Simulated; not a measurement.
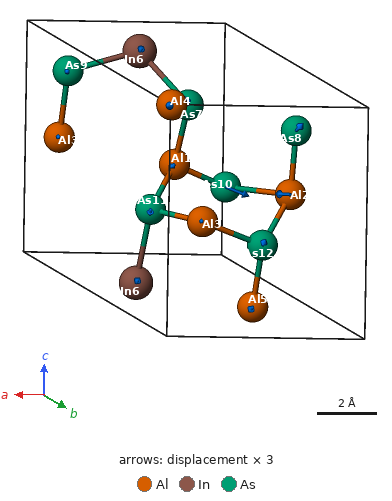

A relaxation of a crystal of Al5InAs6 (a generated structure, set up in P1) (coarse preliminary run). The starting structure is drawn; blue arrows show the displacements (the part carried along by the change of the cell is left out), 3 times their true length.

A ball-and-stick model of the cell of the calculation, reduced to other axes, seen from a free direction. Lengths and directions refer to the drawn axes.

Theory: DFT PBE, scalar-relativistic, plane waves, PAW. Settings: plane-wave cutoff 420 eV; k-point mesh 3 × 3 × 3; occupations gaussian; smearing width 0.1 eV; no spin polarisation; cell and atoms relaxed; force threshold 0.025 eV/Å; at most 60 steps.

### Describe the change and its energy.

The energy falls by 169 meV per atom in 4 accepted moves (5 points after the start). The largest force component goes from 4.8 to 0.0039 eV/Å. Pressure: −0.15 GPa at the start and −0.01 GPa at the end. The SCF was repeated once at an unchanged geometry on a basis and grid sized afresh for the cell, which shifted the energy by 0.1 meV per atom at most. As10 moves most relative to the cell: 0.30 Å along [−3 0 −1]. Largest moves by element: As 0.30 Å, Al 0.29 Å, In 0.12 Å. The volume changes by −3.6 %, with a 7.080 → 7.085 Å (+0.1 %), b 7.140 → 7.084 Å (−0.8 %), c 7.948 → 7.870 Å (−1.0 %), α 115.3° → 116.7°, β 91.0° → 90.0°, γ 119.4° → 120.0°. Among the contacts that change: Al2–As10 2.994 → 2.497 Å, Al1–As10 2.154 → 2.497 Å, In6–As8 2.890 → 2.644 Å, Al4–As10 2.714 → 2.502 Å. Bond angles that change, for instance: Al2–As8–Al5 127.5° → 113.2°, Al1–As12–Al2 99.5° → 110.3°, As8–Al2–As12 121.7° → 111.3°. The space group (tolerance 0.01 Å) goes from P1 (No. 1) to R3 (No. 146).

The PBE cell relaxation behind this (12 atoms in its input) took 34 s on 4 threads of Intel Xeon Platinum 8488C (Sapphire Rapids), with a peak memory of 0.98 GiB. Command: `dft run input.yaml --threads 4 --pin off --max-ram 8192MiB --backend cpu --events-out ev --progress --plain --runs-dir out`. The host was shared, so the time is rough. The program was a development build.
